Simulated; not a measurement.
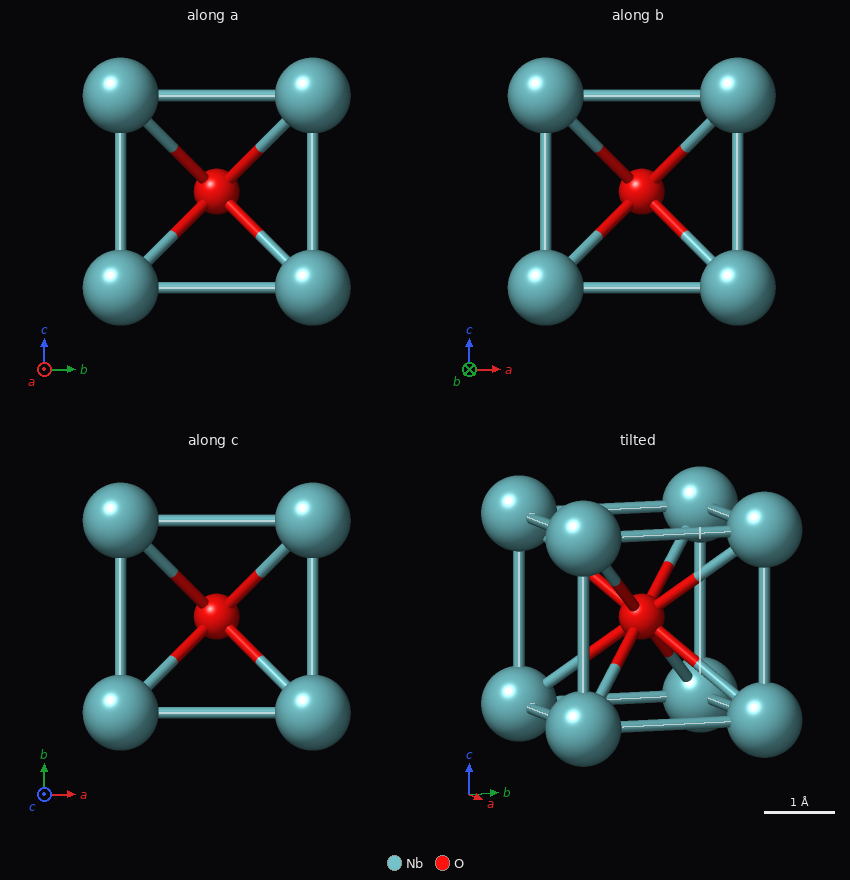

The figure gives a ball-and-stick picture of the atoms, viewed along the a axis, along the b axis, along the c axis and slightly off an axis. Atoms at the boundary of the conventional unit cell (the box) are drawn once for each face, edge or corner they touch.

Lattice parameters: a = 2.776 Å, b = 2.776 Å, c = 2.776 Å, α = 90.00°, β = 90.00°, γ = 90.00°. Put a along x and b in the xy plane.

From the views, write a POSCAR file.

```
Nb O
1.0
     2.776    0.000    0.000
     0.000    2.776    0.000
     0.000    0.000    2.776
Nb O
1 1
Direct
  0.0000 0.0000 0.0000
  0.5000 0.5000 0.5000
```

It goes back to a structure type filled with these elements by a generator (whether the compound takes this form wasn't checked). Earlier steps of the study may have refined or changed the cell and positions. The program was used for an electronic-structure calculation on it.

The run behind this (2 atoms in its input, 2 SCF iterations) took 12 s on 4 threads of Intel Xeon at 2.5 GHz (Skylake/Cascade Lake), with a peak memory of 0.37 GiB. The host was shared, so the time is rough. The program was a development build.
